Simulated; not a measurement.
System: Hf (space group P6/mmm).

Method: plane-wave DFT, scalar-relativistic PAW made under PBE with cores redone for the functional, no dispersion; the given relaxed cell is scaled uniformly, energy at zero smearing counts from the unscaled cell, pressure at the given Fermi-Dirac smearing is positive in compression. All runs: no spin polarisation.

- wave cutoff: 420 eV
- smearing width: 0.1 eV
- k mesh: 8×8×11

V(given) differs: RPBE 22.94 Å³/atom, revPBE 22.77 Å³/atom.

What does the calculation give for the pressure against V/V(given), with one curve for each functional? The cases: RPBE; revPBE.

The fitted equilibrium volumes, smallest first, are revPBE 22.75, RPBE 22.92 Å³/atom. The fitted bulk moduli, smallest first, are RPBE 102, revPBE 103 GPa. For RPBE, the pressure falls from 16.24 GPa at V/V(given) 0.88 to −9.30 GPa at 1.12, and changes sign near 1.00. For revPBE, the pressure falls from 16.49 GPa at V/V(given) 0.88 to −9.43 GPa at 1.12, and changes sign near 1.00.

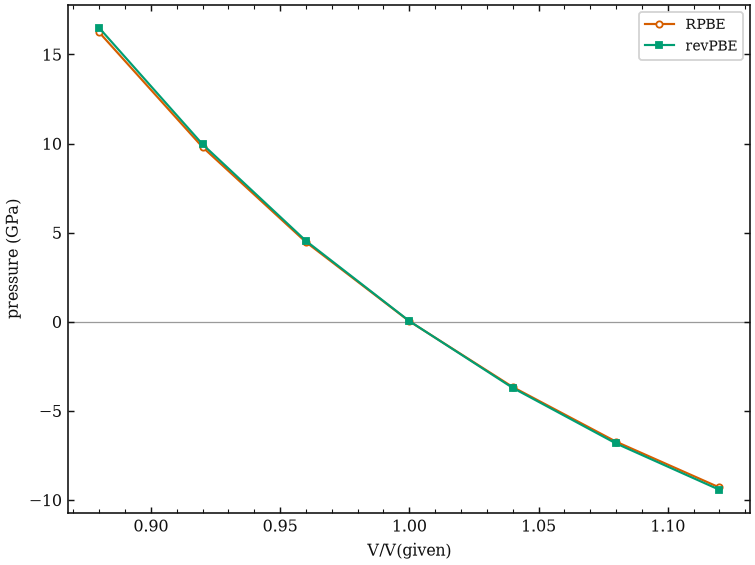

Wall time of the runs with 3 atoms in the input: revPBE equation of state (7 runs), 4.1 to 6.1 s each; RPBE equation of state (7 runs), 6.5 to 13 s each. They ran on 2 threads of AMD EPYC 7R43 (Zen 3). The times give a sense of scale, and aren't a controlled comparison. The hosts were shared, so the times are rough. The program was a development build.
